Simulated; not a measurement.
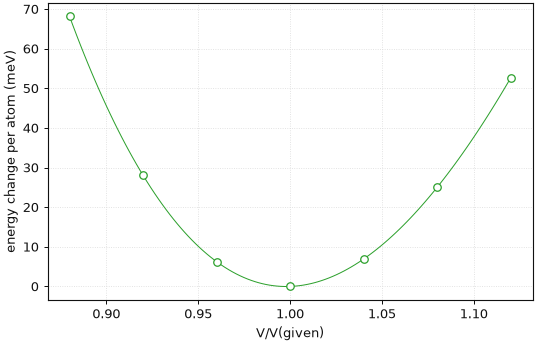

The picture above shows the energy change per atom against V/V(given).

How it was computed, with an electronic-structure code: plane-wave DFT, scalar-relativistic PAW made under PBE with cores redone for the functional, no dispersion; the given relaxed cell is scaled uniformly, energy at zero smearing counts from the unscaled cell, pressure at the given Fermi-Dirac smearing is positive in compression. Level: r2SCAN, no spin polarisation.

**For which of these solids was it computed?**
A. Lu, P6/mmm (No. 191), 28.9 Å³/atom
B. Hf, Fm-3m (No. 225), 22.5 Å³/atom
C. Hg, P6_3/mmc (No. 194), 27.8 Å³/atom

A, Lu: energy change per atom from 0.00 meV to 68.14 meV, V0 28.84 Å³/atom, B0 45.8 GPa. The others give: Hf, energy change per atom from 0 meV to 122 meV, V0 22.45 Å³/atom, B0 103 GPa; Hg, energy change per atom from 0.00 meV to 27.13 meV, V0 27.93 Å³/atom, B0 14.5 GPa.

For Hg, limits of the calculation: no dispersion: the cell expands far past the measured one.

Cost: 21 timed runs behind this (r2SCAN equation of state) took 6.6 to 70 s of wall time each (median 13 s), on one thread of Intel Xeon Platinum 8259CL (Skylake/Cascade Lake). The hosts were shared with other jobs. The program was a development build.
